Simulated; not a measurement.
**Geometry relaxation of Sb (part 1 of 2)**

The run: geometry relaxation of Sb (P6/mmm, 3 atoms in the cell). Method and program: DFT, PBE, PAW with the program's default frozen-core files, scalar-relativistic, no spin polarisation.

The structure was built on a prototype by a generator; it need not be a known phase. Its volume is 0.80 times that of the source entry. It belongs to a series of runs on one base structure; here: omega relaxed under pressure, PAW files. Figures and captions count atoms from 1; the log counts them from 0 in places.

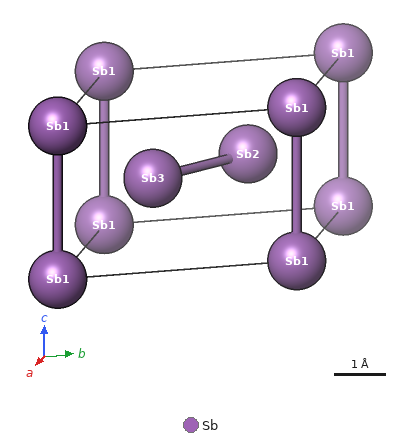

Fig. 1: The starting structure (ball-and-stick view of the cell of the calculation, seen slightly off an axis; atoms are numbered from 1 in the order of the input).

**Input**
```yaml
crystal:
  lattice:
    - [4.9704304635, 0.0, 0.0]
    - [-2.4852152317, 4.3045190491, 0.0]
    - [0.0, 0.0, 3.0816668874]
  atoms:
    - { symbol: Sb, position: [0.0, 0.0, 0.0] }
    - { symbol: Sb, position: [0.3333333333, 0.6666666667, 0.5] }
    - { symbol: Sb, position: [0.6666666667, 0.3333333333, 0.5] }
kpoints:
  mp_grid: { grid: [7, 7, 10] }
scf:
  occupations: { method: fermi_dirac, width: 0.08 }
hamiltonian:
  xc: pbe
  pseudopotentials: { kind: paw }
output:
  forces: true
  stress: true
  eigenvalues: true
relax:
  f_tol: 0.005
  max_steps: 40
  cell: { p_target: 22.0, stress_tol: 0.03 }
```

Machine: 1 thread of Arm Neoverse V1, 24 GiB of memory available, shared host.

Launch command:
```bash
dft run input.yaml --threads 1 --pin off --max-ram 3584MiB --backend cpu --events-out ev --progress --plain --runs-dir out
```

**Log**
```
Engine: dft, aarch64-unknown-linux-gnu
Pseudopotentials: kind: paw
Pseudopotential: Sb, paw, valence charge 15, recommended cutoff 420 eV (normal), Sb.paw
Functional definition: PBE
  parameter kappa = 0.804
  parameter beta = 0.06672455060314922
  exchange = pbe_x(kappa = kappa, mu = beta*pi^2/3)
  correlation = pbe_c(beta = beta)
Crystal: 3 atoms, lattice volume = 65.933 Å³
Basis set: ecut = 420 eV, 1289 PW (Γ), exchange–correlation on 72×72×48 points (8 copies of the dense FFT grid, shifted against one another)
Bands: 27, of which v1, the nominal top of the filled ones, is band 23 counted from 1 (22 counted from 0)
Symmetry: 24 space group operations
Space group: P6/mmm (ITA 191), of the structure as read, at distance tolerance 4.0e-5 Å
k-points: 48 of 490
Non-local potential: Sb, projectors of the file, l = 0: 2, l = 1: 2, l = 2: 2, l = 3: 2
PAW form: soft (Blöchl's): semilocal exchange-correlation on the pseudo side does not see the compensation charge
PAW one-centre angular grid: Sb, 590 points (default); XC on 64 Gauss nodes
Initial density: superposition of atomic densities (neutral atoms: chi_scale 0, normalization atom), corrected by the library's trained network
Initial wavefunctions: pseudopotential atomic-orbital guess
Functional: x = pbe(κ = 0.804, μ = 0.2195149727645171), c = pbe(β = 0.06672455060314922)
SCF iter   1: F=—  HF=-19451.737130 eV  |F-HF|=—  |Δ(HF+E_count)|=         —  Δρ=2.83e-3  dr2=7.25e-3  ethr=1.77e-3  ⟨swp⟩=8.8  Hψ=13156  notcnv=0  defer=23
automatic band count: the SCF goes on with 31 bands, as 27 were too few: the levels above may hold too much charge
preconditioner: auto → Kerker (q_TF=auto, 2.560 Å⁻¹)  [metal: Δε(μ)=0.029 eV  Ē_g=26.889 eV  σ=0.080 eV  W_gap=0.09  n_scr=26 (ndim 8)  ℏωp=30.7 eV  f_vac=0.000  D(μ)=1.74/eV (n_scr^D=8)]
SCF iter   2: F=—  HF=-19451.734391 eV  |F-HF|=—  |Δ(HF+E_count)|=   2.74e-3  Δρ=1.77e-3  dr2=2.73e-3  ethr=1.61e-5  ⟨swp⟩=2.3  Hψ=2375  notcnv=0  defer=29
SCF iter   3: F=—  HF=-19451.734282 eV  |F-HF|=—  |Δ(HF+E_count)|=   1.09e-4  Δρ=4.70e-4  dr2=1.37e-4  ethr=6.07e-6  ⟨swp⟩=2.0  Hψ=1672  notcnv=0  defer=29
SCF iter   4: F=—  HF=-19451.734232 eV  |F-HF|=—  |Δ(HF+E_count)|=   5.01e-5  Δρ=1.83e-4  dr2=1.42e-5  ethr=3.05e-7  ⟨swp⟩=3.0  Hψ=2601  notcnv=0  defer=29
SCF iter   5: F=—  HF=-19451.734232 eV  |F-HF|=—  |Δ(HF+E_count)|=   2.88e-7  Δρ=2.84e-5  dr2=5.42e-7  ethr=3.15e-8  ⟨swp⟩=2.0  Hψ=2478  notcnv=0  defer=29
SCF iter   6: F=-19451.734232 eV  HF=-19451.734232 eV  |F-HF|=3.16e-8  |Δ(HF+E_count)|=   3.75e-8  Δρ=7.94e-6  dr2=4.12e-8  ethr=2.22e-10  ⟨swp⟩=9.2  Hψ=6686  notcnv=0
SCF 1 converged in 6 iterations: F = -19451.734232 eV  dr2 = 4.12e-8
  greatest PAW one-centre occupation: 0.996 electrons in one spin orbital (limit 2), on the Sb atom at site 2 (counted from 0), in its partial waves of l = 2
relax step   1: F+E_penalty+E_count = -19451.73423186 eV  Δ(F+E_penalty+E_count) = +0.000e0 eV  max|allowed force component| = 1.141e-16 eV/Å  Δτ_max = 0.0000 Å  P = +22.738 GPa  Ω = 65.933 Å³  (6 SCF iters, dr2 threshold 1.00e-7 eV, accepted)
Crystal: 3 atoms, lattice volume = 66.736 Å³
Bands: 31, of which v1, the nominal top of the filled ones, is band 23 counted from 1 (22 counted from 0)
Initial density: handed on by an earlier stage of this run
Initial wavefunctions: those handed on with the density
iter 1 solved again at ethr=1.82e-6 eV; its pass at ethr=3.10e-3 eV (dr2=8.19e-4 eV) is discarded
SCF iter   1: F=—  HF=-19451.864733 eV  |F-HF|=—  |Δ(HF+E_count)|=         —  Δρ=1.16e-3  dr2=9.80e-4  ethr=1.82e-6  ⟨swp⟩=2.5  Hψ=9476  notcnv=0
preconditioner: auto → Kerker (q_TF=auto, 2.555 Å⁻¹)  [metal: Δε(μ)=0.006 eV  Ē_g=26.833 eV  σ=0.080 eV  W_gap=0.02  n_scr=26 (ndim 8)  ℏωp=30.5 eV  f_vac=0.000  D(μ)=2.57/eV (n_scr^D=26)]
SCF iter   2: F=—  HF=-19451.864673 eV  |F-HF|=—  |Δ(HF+E_count)|=   5.99e-5  Δρ=7.57e-4  dr2=4.33e-4  ethr=1.82e-6  ⟨swp⟩=1.0  Hψ=1488  notcnv=0
SCF iter   3: F=—  HF=-19451.864604 eV  |F-HF|=—  |Δ(HF+E_count)|=   6.90e-5  Δρ=5.95e-5  dr2=2.01e-6  ethr=9.63e-7  ⟨swp⟩=2.0  Hψ=1790  notcnv=0
SCF iter   4: F=—  HF=-19451.864602 eV  |F-HF|=—  |Δ(HF+E_count)|=   2.38e-6  Δρ=1.92e-5  dr2=2.16e-7  ethr=6.67e-10  ⟨swp⟩=7.1  Hψ=6438  notcnv=0
SCF iter   5: F=-19451.864602 eV  HF=-19451.864602 eV  |F-HF|=3.25e-9  |Δ(HF+E_count)|=   1.48e-8  Δρ=4.94e-6  dr2=1.96e-8  ethr=4.79e-10  ⟨swp⟩=2.0  Hψ=5351  notcnv=0
SCF 2 converged in 5 iterations: F = -19451.864602 eV  dr2 = 1.96e-8
relax step   2: F+E_penalty+E_count = -19451.86460212 eV  Δ(F+E_penalty+E_count) = -1.304e-1 eV  max|allowed force component| = 1.064e-16 eV/Å  Δτ_max = 0.0000 Å  P = +20.699 GPa  Ω = 66.736 Å³  energy of the carried Pulay correction = -3.062e-4 eV  (5 SCF iters, dr2 threshold 3.00e-7 eV, accepted)
Crystal: 3 atoms, lattice volume = 65.503 Å³
Basis set: ecut = 420 eV, 1263 PW (Γ), exchange–correlation on 72×72×48 points (8 copies of the dense FFT grid, shifted against one another)
iter 1 solved again at ethr=1.15e-6 eV; its pass at ethr=3.10e-3 eV (dr2=5.16e-4 eV) is discarded
SCF iter   1: F=—  HF=-19451.677114 eV  |F-HF|=—  |Δ(HF+E_count)|=         —  Δρ=1.09e-3  dr2=6.48e-4  ethr=1.15e-6  ⟨swp⟩=2.6  Hψ=9633  notcnv=0
preconditioner: auto → Kerker (q_TF=auto, 2.563 Å⁻¹)  [metal: Δε(μ)=0.047 eV  Ē_g=26.902 eV  σ=0.080 eV  W_gap=0.14  n_scr=14 (ndim 8)  ℏωp=30.8 eV  f_vac=0.000  D(μ)=1.93/eV (n_scr^D=8)]
SCF iter   2: F=—  HF=-19451.677116 eV  |F-HF|=—  |Δ(HF+E_count)|=   1.41e-6  Δρ=6.99e-4  dr2=2.71e-4  ethr=1.15e-6  ⟨swp⟩=1.0  Hψ=1488  notcnv=0
SCF iter   3: F=—  HF=-19451.677095 eV  |F-HF|=—  |Δ(HF+E_count)|=   2.04e-5  Δρ=6.85e-5  dr2=3.50e-6  ethr=6.02e-7  ⟨swp⟩=2.0  Hψ=1684  notcnv=0
SCF iter   4: F=—  HF=-19451.677095 eV  |F-HF|=—  |Δ(HF+E_count)|=   2.64e-7  Δρ=2.18e-5  dr2=3.02e-7  ethr=6.67e-10  ⟨swp⟩=7.1  Hψ=6684  notcnv=0
SCF iter   5: F=-19451.677095 eV  HF=-19451.677095 eV  |F-HF|=2.57e-9  |Δ(HF+E_count)|=   9.55e-9  Δρ=4.96e-6  dr2=2.02e-8  ethr=6.67e-10  ⟨swp⟩=4.0  Hψ=4122  notcnv=0
SCF 3 converged in 5 iterations: F = -19451.677095 eV  dr2 = 2.02e-8
relax step   3: F+E_penalty+E_count = -19451.67709510 eV  Δ(F+E_penalty+E_count) = +1.875e-1 eV  max|allowed force component| = 4.318e-17 eV/Å  Δτ_max = 0.0000 Å  P = +23.186 GPa  Ω = 65.503 Å³  energy of the carried Pulay correction = +9.765e-5 eV  (5 SCF iters, dr2 threshold 3.00e-7 eV, rejected (line search))
Crystal: 3 atoms, lattice volume = 65.993 Å³
Basis set: ecut = 420 eV, 1287 PW (Γ), exchange–correlation on 72×72×48 points (8 copies of the dense FFT grid, shifted against one another)
iter 1 solved again at ethr=6.24e-7 eV; its pass at ethr=3.10e-3 eV (dr2=2.81e-4 eV) is discarded
SCF iter   1: F=—  HF=-19451.766954 eV  |F-HF|=—  |Δ(HF+E_count)|=         —  Δρ=8.14e-4  dr2=3.38e-4  ethr=6.24e-7  ⟨swp⟩=2.5  Hψ=9863  notcnv=0
preconditioner: auto → Kerker (q_TF=auto, 2.560 Å⁻¹)  [metal: Δε(μ)=0.014 eV  Ē_g=26.876 eV  σ=0.080 eV  W_gap=0.04  n_scr=26 (ndim 8)  ℏωp=30.7 eV  f_vac=0.000  D(μ)=2.48/eV (n_scr^D=26)]
SCF iter   2: F=—  HF=-19451.766959 eV  |F-HF|=—  |Δ(HF+E_count)|=   5.30e-6  Δρ=5.24e-4  dr2=1.41e-4  ethr=6.24e-7  ⟨swp⟩=1.0  Hψ=1488  notcnv=0
SCF iter   3: F=—  HF=-19451.766953 eV  |F-HF|=—  |Δ(HF+E_count)|=   6.13e-6  Δρ=5.09e-5  dr2=1.73e-6  ethr=3.14e-7  ⟨swp⟩=2.1  Hψ=1716  notcnv=0
SCF iter   4: F=—  HF=-19451.766944 eV  |F-HF|=—  |Δ(HF+E_count)|=   8.88e-6  Δρ=1.62e-5  dr2=1.28e-7  ethr=3.85e-9  ⟨swp⟩=2.4  Hψ=2293  notcnv=0
SCF iter   5: F=—  HF=-19451.766944 eV  |F-HF|=—  |Δ(HF+E_count)|=   1.40e-8  Δρ=2.82e-6  dr2=3.42e-9  ethr=2.84e-10  ⟨swp⟩=2.0  Hψ=1825  notcnv=0
SCF iter   6: F=—  HF=-19451.766944 eV  |F-HF|=—  |Δ(HF+E_count)|=   2.20e-9  Δρ=6.69e-7  dr2=2.48e-10  ethr=7.59e-12  ⟨swp⟩=2.7  Hψ=2525  notcnv=0
SCF iter   7: F=—  HF=-19451.766944 eV  |F-HF|=—  |Δ(HF+E_count)|=  3.64e-11  Δρ=1.65e-7  dr2=2.24e-11  ethr=1.00e-12  ⟨swp⟩=2.0  Hψ=2113  notcnv=0
SCF iter   8: F=-19451.766944 eV  HF=-19451.766944 eV  |F-HF|=3.64e-12  |Δ(HF+E_count)|=    0.00e0  Δρ=4.45e-8  dr2=1.76e-12  ethr=1.00e-12  ⟨swp⟩=5.0  Hψ=5356  notcnv=0
SCF 4 converged in 8 iterations: F = -19451.766944 eV  dr2 = 1.76e-12
relax step   4: F+E_penalty+E_count = -19451.76694388 eV  Δ(F+E_penalty+E_count) = +9.766e-2 eV  max|allowed force component| = 1.018e-16 eV/Å  Δτ_max = 0.0000 Å  P = +22.262 GPa  Ω = 65.993 Å³  energy of the carried Pulay correction = -5.234e-5 eV  (8 SCF iters, accepted)
Crystal: 3 atoms, lattice volume = 66.168 Å³
iter 1 solved again at ethr=6.53e-8 eV; its pass at ethr=3.10e-3 eV (dr2=2.94e-5 eV) is discarded
SCF iter   1: F=—  HF=-19451.791554 eV  |F-HF|=—  |Δ(HF+E_count)|=         —  Δρ=1.88e-4  dr2=2.89e-5  ethr=6.53e-8  ⟨swp⟩=3.0  Hψ=8276  notcnv=0
preconditioner: auto → Kerker (q_TF=auto, 2.559 Å⁻¹)  [metal: Δε(μ)=0.027 eV  Ē_g=26.852 eV  σ=0.080 eV  W_gap=0.08  n_scr=26 (ndim 8)  ℏωp=30.6 eV  f_vac=0.000  D(μ)=2.33/eV (n_scr^D=14)]
SCF iter   2: F=—  HF=-19451.791545 eV  |F-HF|=—  |Δ(HF+E_count)|=   8.72e-6  Δρ=1.22e-4  dr2=1.22e-5  ethr=6.43e-8  ⟨swp⟩=1.0  Hψ=1489  notcnv=0
SCF iter   3: F=-19451.791543 eV  HF=-19451.791543 eV  |F-HF|=3.71e-8  |Δ(HF+E_count)|=   2.40e-6  Δρ=1.31e-5  dr2=1.29e-7  ethr=6.67e-10  ⟨swp⟩=5.1  Hψ=6518  notcnv=0
SCF 5 converged in 3 iterations: F = -19451.791543 eV  dr2 = 1.29e-7
relax step   5: F+E_penalty+E_count = -19451.79154265 eV  Δ(F+E_penalty+E_count) = -2.460e-2 eV  max|allowed force component| = 1.049e-16 eV/Å  Δτ_max = 0.0000 Å  P = +21.792 GPa  Ω = 66.168 Å³  energy of the carried Pulay correction = -1.185e-4 eV  (3 SCF iters, dr2 threshold 3.00e-7 eV, accepted)
Crystal: 3 atoms, lattice volume = 66.090 Å³
iter 1 solved again at ethr=6.67e-9 eV; its pass at ethr=3.10e-3 eV (dr2=3.00e-6 eV) is discarded
SCF iter   1: F=—  HF=-19451.781003 eV  |F-HF|=—  |Δ(HF+E_count)|=         —  Δρ=5.11e-5  dr2=1.45e-6  ethr=6.67e-9  ⟨swp⟩=3.5  Hψ=8321  notcnv=0
preconditioner: auto → Kerker (q_TF=auto, 2.559 Å⁻¹)  [metal: Δε(μ)=0.026 eV  Ē_g=26.857 eV  σ=0.080 eV  W_gap=0.08  n_scr=26 (ndim 8)  ℏωp=30.6 eV  f_vac=0.000  D(μ)=2.37/eV (n_scr^D=14)]
SCF iter   2: F=—  HF=-19451.780997 eV  |F-HF|=—  |Δ(HF+E_count)|=   5.74e-6  Δρ=3.27e-5  dr2=6.17e-7  ethr=3.22e-9  ⟨swp⟩=1.0  Hψ=1490  notcnv=0
SCF iter   3: F=-19451.780997 eV  HF=-19451.780997 eV  |F-HF|=5.35e-10  |Δ(HF+E_count)|=   1.32e-8  Δρ=3.05e-6  dr2=6.01e-9  ethr=6.67e-10  ⟨swp⟩=5.9  Hψ=5678  notcnv=0
SCF 6 converged in 3 iterations: F = -19451.780997 eV  dr2 = 6.01e-9
relax step   6: F+E_penalty+E_count = -19451.78099729 eV  Δ(F+E_penalty+E_count) = +1.055e-2 eV  max|allowed force component| = 1.156e-16 eV/Å  Δτ_max = 0.0000 Å  P = +21.988 GPa  Ω = 66.090 Å³  energy of the carried Pulay correction = -8.967e-5 eV  (3 SCF iters, dr2 threshold 3.00e-7 eV, accepted)
Crystal: 3 atoms, lattice volume = 66.083 Å³
iter 1 solved again at ethr=8.50e-11 eV; its pass at ethr=3.10e-3 eV (dr2=3.83e-8 eV) is discarded
SCF iter   1: F=—  HF=-19451.780135 eV  |F-HF|=—  |Δ(HF+E_count)|=         —  Δρ=5.77e-6  dr2=1.63e-8  ethr=8.50e-11  ⟨swp⟩=3.0  Hψ=7908  notcnv=0
preconditioner: auto → Kerker (q_TF=auto, 2.559 Å⁻¹)  [metal: Δε(μ)=0.026 eV  Ē_g=26.858 eV  σ=0.080 eV  W_gap=0.08  n_scr=26 (ndim 8)  ℏωp=30.6 eV  f_vac=0.000  D(μ)=2.37/eV (n_scr^D=14)]
SCF iter   2: F=—  HF=-19451.780129 eV  |F-HF|=—  |Δ(HF+E_count)|=   5.85e-6  Δρ=3.57e-6  dr2=6.91e-9  ethr=3.62e-11  ⟨swp⟩=1.0  Hψ=1488  notcnv=0
SCF iter   3: F=-19451.780129 eV  HF=-19451.780129 eV  |F-HF|=3.64e-11  |Δ(HF+E_count)|=   1.43e-9  Δρ=4.36e-7  dr2=1.95e-10  ethr=5.20e-12  ⟨swp⟩=3.1  Hψ=4727  notcnv=0
SCF 7 converged in 3 iterations: F = -19451.780129 eV  dr2 = 1.95e-10
relax step   7: F+E_penalty+E_count = -19451.78012919 eV  Δ(F+E_penalty+E_count) = +8.681e-4 eV  max|allowed force component| = 7.401e-17 eV/Å  Δτ_max = 0.0000 Å  P = +22.001 GPa  Ω = 66.083 Å³  energy of the carried Pulay correction = -8.757e-5 eV  (3 SCF iters, dr2 threshold 2.34e-9 eV, accepted)
Basis set: ecut = 420 eV, 1287 PW (Γ), exchange–correlation on 72×72×40 points (8 copies of the dense FFT grid, shifted against one another)
Initial wavefunctions: pseudopotential atomic-orbital guess (no wavefunctions were taken with the density)
iter 1 solved again at ethr=1.50e-7 eV; its pass at ethr=3.10e-3 eV (dr2=6.75e-5 eV) is discarded
SCF iter   1: F=—  HF=-19451.780187 eV  |F-HF|=—  |Δ(HF+E_count)|=         —  Δρ=3.62e-5  dr2=1.02e-7  ethr=1.50e-7  ⟨swp⟩=3.0  Hψ=11189  notcnv=0
SCF iter   2: F=—  HF=-19451.780172 eV  |F-HF|=—  |Δ(HF+E_count)|=   1.49e-5  Δρ=1.95e-5  dr2=3.02e-8  ethr=2.27e-10  ⟨swp⟩=2.4  Hψ=2556  notcnv=0
SCF iter   3: F=—  HF=-19451.780172 eV  |F-HF|=—  |Δ(HF+E_count)|=   1.33e-7  Δρ=1.03e-6  dr2=2.45e-10  ethr=6.71e-11  ⟨swp⟩=2.0  Hψ=2275  notcnv=0
SCF iter   4: F=—  HF=-19451.780172 eV  |F-HF|=—  |Δ(HF+E_count)|=  9.09e-11  Δρ=3.28e-7  dr2=5.34e-11  ethr=1.00e-12  ⟨swp⟩=2.9  Hψ=2664  notcnv=0
SCF iter   5: F=-19451.780172 eV  HF=-19451.780172 eV  |F-HF|=0.00e0  |Δ(HF+E_count)|=  3.64e-12  Δρ=6.24e-8  dr2=1.26e-12  ethr=1.00e-12  ⟨swp⟩=4.6  Hψ=5970  notcnv=0
SCF 8 converged in 5 iterations: F = -19451.780172 eV  dr2 = 1.26e-12
relax step   8: F+E_penalty+E_count = -19451.78017217 eV  Δ(F+E_penalty+E_count) = -4.298e-5 eV  max|allowed force component| = 1.018e-16 eV/Å  Δτ_max = 0.0000 Å  P = +21.998 GPa  Ω = 66.083 Å³  stress off target by 3.21e-3 GPa  SCF on the basis re-selected at this cell (its energy is not comparable with the rows above)  (5 SCF iters)
```

Cost: the run behind this (3 atoms in its input) needed 45 s (wall time) on one thread of Arm Neoverse V1. The machine was shared, and the program was a development build.
